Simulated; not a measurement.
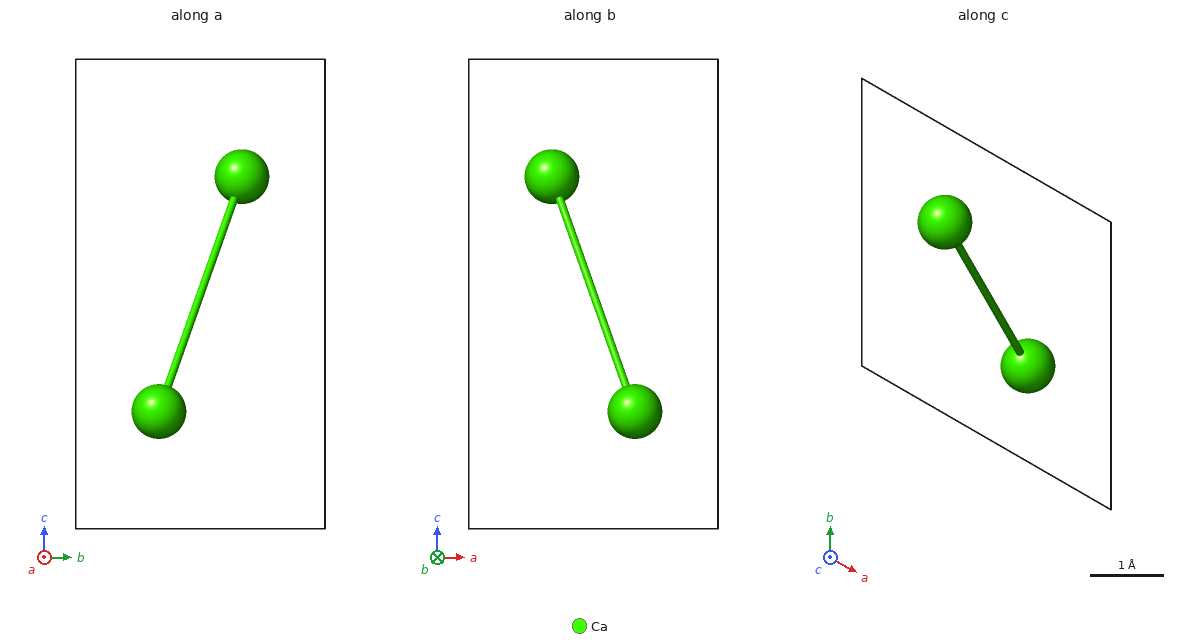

Ball-and-stick representation of a periodic structure, projected along the a axis, along the b axis and along the c axis. Thin lines show the conventional unit cell, with boundary atoms drawn in all their periodic places.

Lattice parameters: a = 3.9417 Å, b = 3.9417 Å, c = 6.4380 Å, α = 90.000°, β = 90.000°, γ = 120.000°.

> Set out the cell and atoms as a CIF in P1 with every atom of the cell.

```cif
data_structure
_symmetry_space_group_name_H-M 'P 1'
_symmetry_Int_Tables_number 1
_cell_length_a 3.9417
_cell_length_b 3.9417
_cell_length_c 6.4380
_cell_angle_alpha 90.000
_cell_angle_beta 90.000
_cell_angle_gamma 120.000
_cell_volume 86.62
loop_
_atom_site_label
_atom_site_type_symbol
_atom_site_fract_x
_atom_site_fract_y
_atom_site_fract_z
_atom_site_occupancy
Ca1 Ca 0.3333 0.6667 0.7500 1
Ca2 Ca 0.6667 0.3333 0.2500 1
```

The model was built from a structure type filled with this element by a generator (whether the element takes this form wasn't checked). The cell was then set to another volume. It was relaxed at fixed volume with DFT PBE, spin-orbit coupling, plane waves, PAW.

The PBE fixed-volume relaxation with spin-orbit coupling behind this (2 atoms in its input) took 17 s of wall time on 4 threads (processor not recorded). The program was a development build.
